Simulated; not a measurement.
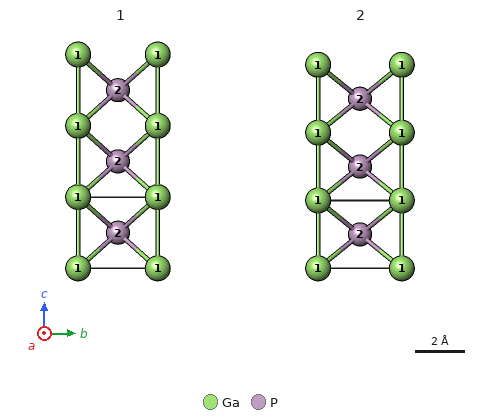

Two geometries of solid GaP (a generated structure, set up in P4/mmm), drawn at one scale. One is the start of a relaxation, the other its converged end. The picture is a ball-and-stick view of the cell of the calculation, repeated 1 × 1 × 3 with one cell outlined, seen along the a axis.

The calculation used Kohn-Sham DFT of a periodic cell, PBEsol0, built-in PAW. (plane-wave cutoff 420 eV; k-point mesh 4 × 4 × 5; occupations fermi-dirac; smearing width 0.05 eV; no spin polarisation; cell and atoms relaxed; force threshold 0.01 eV/Å; at most 40 steps)

Q: Which of the two is the end point?

A: Structure 1 is the relaxed one. The run lets cell and atoms move. The atoms keep their places relative to the cell (all moves are under 0.005 Å). The drawn cell changes as follows: a = b 3.457 → 3.288 Å (−4.9 %), c 2.803 → 2.944 Å (+5.1 %); the volume changes by −4.9 %. Among the contacts that change: Ga1–Ga1 2.803 → 2.944 Å, Ga1–P2 2.817 → 2.752 Å. The space group stays P4/mmm (No. 123). After 3 accepted moves (4 points after the start) the energy has fallen by 106 meV per atom. All forces vanish by symmetry, so only the cell relaxes. The pressure goes from −3.19 to 0.02 GPa. At 1 point the geometry stayed and the basis and grid were re-selected for the new cell (energy shift of 0.4 meV per atom at most each time). The run took 34 s on 1 × NVIDIA H100 80GB HBM3 with 2 threads of AMD EPYC 7R13 Processor (Zen 3), with other jobs on the host, peak memory 1.7 GiB.

Limits of the set-up: the k-point mesh may be coarse for a cell with partly filled bands.
